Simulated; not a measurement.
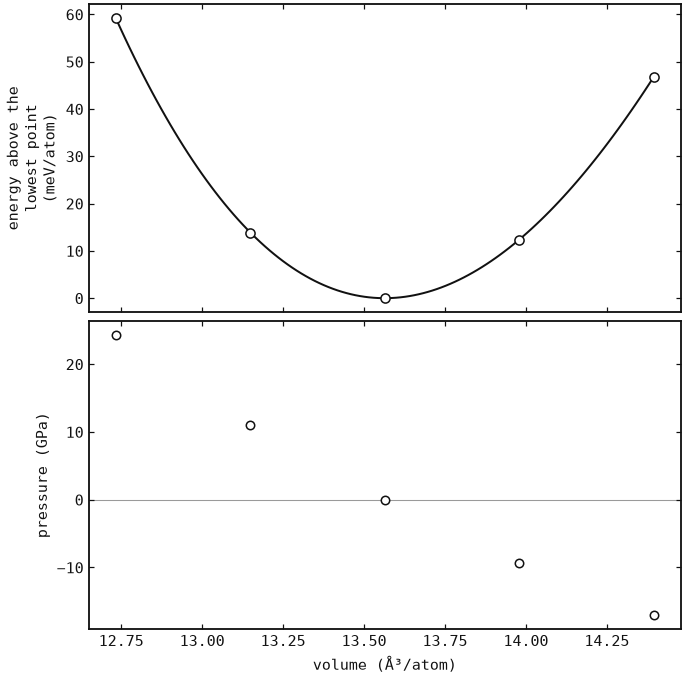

The picture above shows the energy above the lowest point and pressure against volume for Ru, space group Fm-3m (No. 225) (one of a set of cubic test structures, which need not be the stable phase).

Method: equation of state of a cubic crystal from periodic Kohn-Sham density functional theory without spin, third-order Birch-Murnaghan fit to the free energies; pressure corrected for the finite basis (development build). Level: r2SCAN.

- structure type: fcc
- atoms in cell: 1
- space group number: 225
- lattice centring: face-centred primitive
- k mesh: 15×15×15
- occupation method: Fermi–Dirac
- occupation width: 0.1 eV
- wave cutoff: 700 eV
- datasets: hard PAW
- density tolerance: 1e−09 eV
- bands: 12
- density cutoff ratio: 4
- search for lower states: default
- xc grid level: 2

### How stiff is the solid, and where is its volume at rest?

A third-order Birch–Murnaghan fit gives V0 = 13.56 Å³/atom, B0 = 330 GPa and B′ = 4.8.

### Read off the course of the pressure.

It falls from 24.3 GPa at volume 12.73 Å³/atom to −17.0 GPa at 14.39 Å³/atom, and changes sign near 13.56 Å³/atom.

Caveats: cubic model structure, not the ambient form; modest k-mesh, values are not fully converged in k; pseudopotentials made with PBE, not this functional.
